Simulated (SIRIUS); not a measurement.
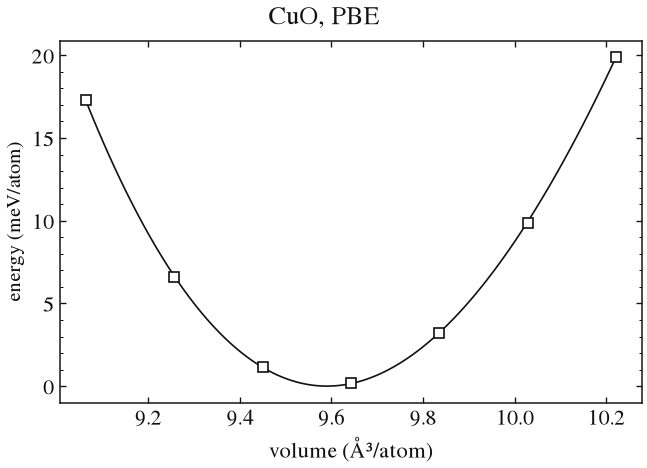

The figure shows the energy against volume for CuO, space group P-6m2 (No. 187) (cell built by us, not taken from a database).

Structure:
```cif
data_structure
_symmetry_space_group_name_H-M 'P 1'
_symmetry_Int_Tables_number 1
_cell_length_a 2.8363
_cell_length_b 2.8363
_cell_length_c 2.7681
_cell_angle_alpha 90.000
_cell_angle_beta 90.000
_cell_angle_gamma 120.000
_cell_volume 19.29
loop_
_atom_site_label
_atom_site_type_symbol
_atom_site_fract_x
_atom_site_fract_y
_atom_site_fract_z
_atom_site_occupancy
Cu1 Cu 0.00000 0.00000 0.00000 1
O1 O 0.66667 0.33333 0.50000 1
```

How it was computed, with SIRIUS 7.12.0: all-electron LAPW DFT, no spin polarisation; energies at scaled volumes of the given cell, shape and fractions fixed, counted from the fit's minimum, third-order Birch-Murnaghan fit. Level: PBE.

k mesh 6×6×5; occupations Fermi–Dirac; smearing width 0.05 eV; potentials all electron FP LAPW; program settings basis apw+lo standard, gk cutoff 4.62 1/bohr, pw cutoff 24 1/bohr.

This calculation gives: equilibrium volume 9.59 Å³/atom and bulk modulus 172 GPa.

Now the level changes from PBE to revPBE. Predict the effect.

The equilibrium volume rises from 9.59 to 9.83 Å³/atom (+2.5 %) and the bulk modulus falls from 172 to 159 GPa (−7.6 %).

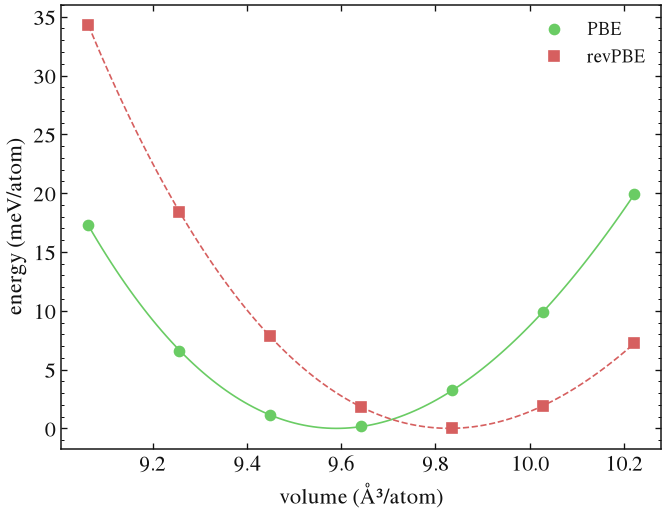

The two results together.

For both, limits of the calculation: coarse k mesh; the atomic fractions, and in a volume scan the shape, are frozen while scaling, which makes layered, chain and framework solids too stiff.

V0 and the bulk modulus come from third-order Birch–Murnaghan fits.

Wall times with 2 atoms in the input: PBE equation of state, 3.3 min; revPBE equation of state, 3.5 min. They ran on 2 threads of Arm Neoverse V2. This isn't a like-for-like benchmark. The hosts were shared with other jobs, which can slow a run.
